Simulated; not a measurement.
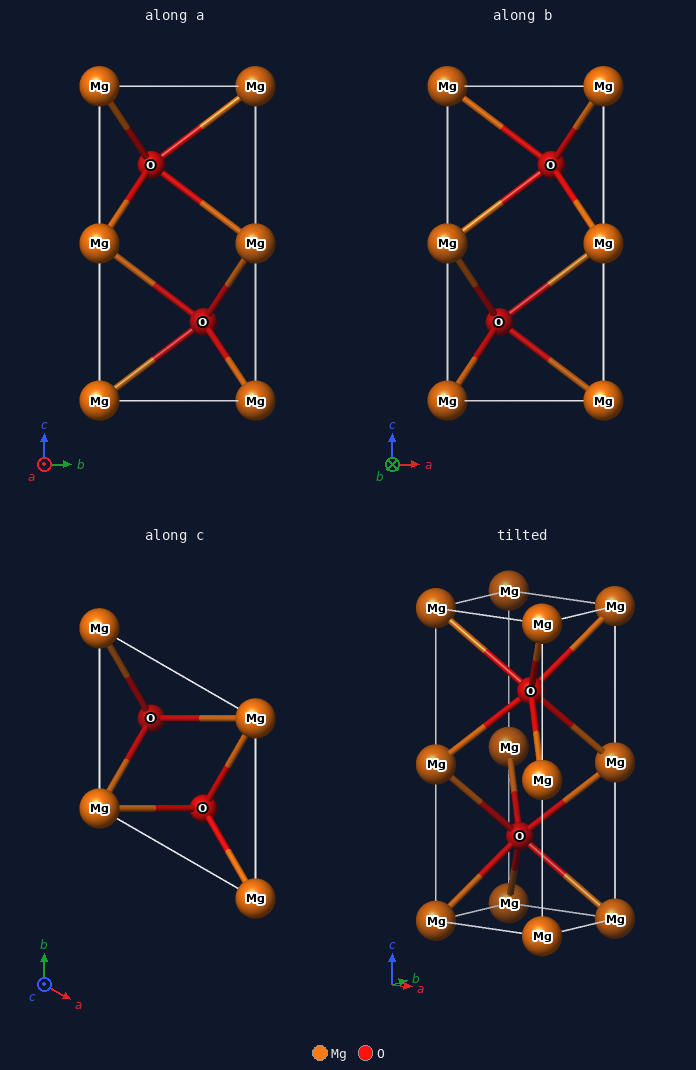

This ball-and-stick model is shown along the a axis, along the b axis, along the c axis and slightly off an axis. Lines trace the edges of the conventional unit cell.

Lattice parameters: a = 2.929 Å, b = 2.929 Å, c = 5.112 Å, α = 90.00°, β = 90.00°, γ = 120.00°.

Write down what is shown as a table of Wyckoff sites.

Answer. Space group P6_3/mmc (No. 194).
```
atom  site       x       y       z
  Mg    2a  0.0000  0.0000  0.0000
   O    2c  0.3333  0.6667  0.2500
```

The structure was taken from a structure type filled with these elements by a generator (whether the compound takes this form wasn't checked). The structure drawn was relaxed with DFT PBEsol, scalar-relativistic, plane waves, PAW.

The PBEsol cell relaxation behind this (4 atoms in its input) took 51 s (wall time) on one thread of AMD EPYC (Zen 3), with a peak memory of 0.36 GiB. The host was shared with other jobs. The program was a development build.
